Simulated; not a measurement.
System: VPbO3, space group Pm-3m, 5 atoms in the cell.

```xyz
5
Lattice="3.8891 0.0000 0.0000 0.0000 3.8891 0.0000 0.0000 0.0000 3.8891" Properties=species:S:1:pos:R:3 pbc="T T T"
V     0.0000    0.0000    0.0000
O     1.9445    0.0000    0.0000
O     0.0000    1.9445    0.0000
O     0.0000    0.0000    1.9445
Pb    1.9445    1.9445    1.9445
```

Computed with an electronic-structure code: DFT with r2SCAN, PAW plane waves, spin-polarised, 6×6×6 k mesh, 500 eV cutoff.

Predict the main features of the band structure and density of states. The path is Γ–X–M–Γ–R–X–R–M.

A half-metal: spin-up bands cross the Fermi level, while the spin-down bands leave a gap of 1.83 eV along the path around it. The cell's moment is 1.0 μB, a whole number as a half-metal requires. Bands cross the Fermi level on Γ–X, X–M, M–Γ, Γ–R, R–X and X–R, and not on R–M. At Γ the nearest levels lie 1.40 eV below and 0.37 eV above the Fermi level. The density of states at the Fermi level isn't well fixed here: it changes fast, and within 0.3 eV it runs from 1.1 to 3.2 per eV and cell.

The structure was built from a prototype or by substitution, so it need not be a known phase. Spin-orbit coupling is left out, which matters for Pb.

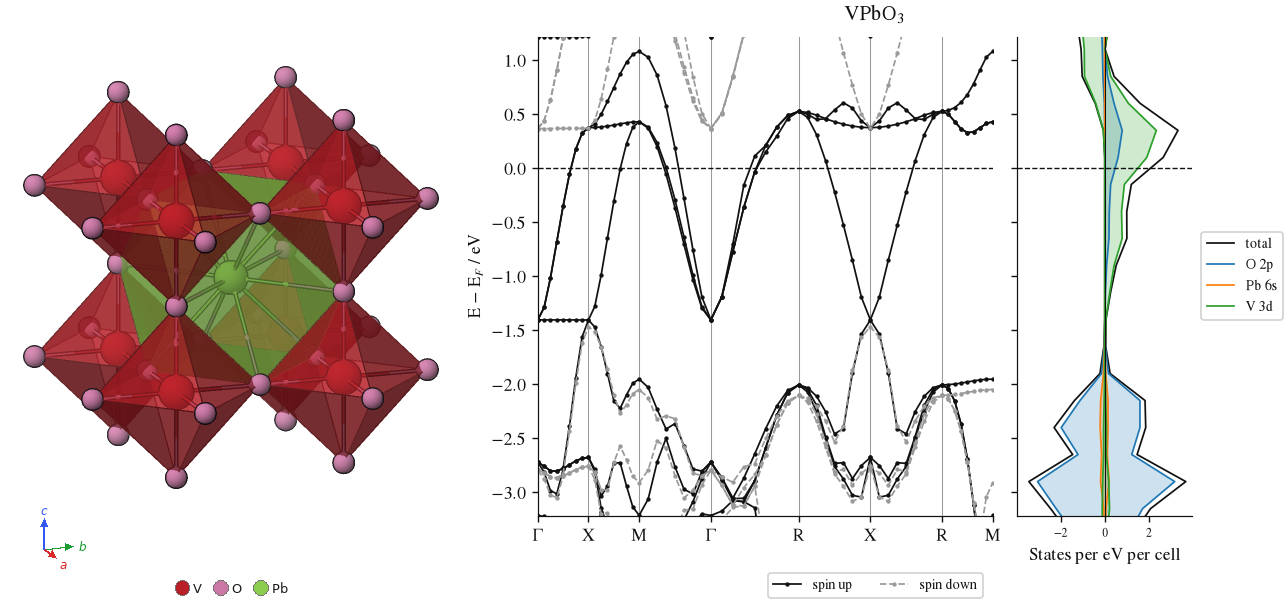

Band structure and density of states, beside the structure. Energies are counted from the Fermi level. The path runs straight from each named point to the next. The partial curves are projected on Löwdin-orthogonalised atomic shells. Spin-down states are drawn negative.

Run time: the run behind this (5 atoms in its input) needed 53 s (wall time) on one thread (processor not recorded). The program was a development build.
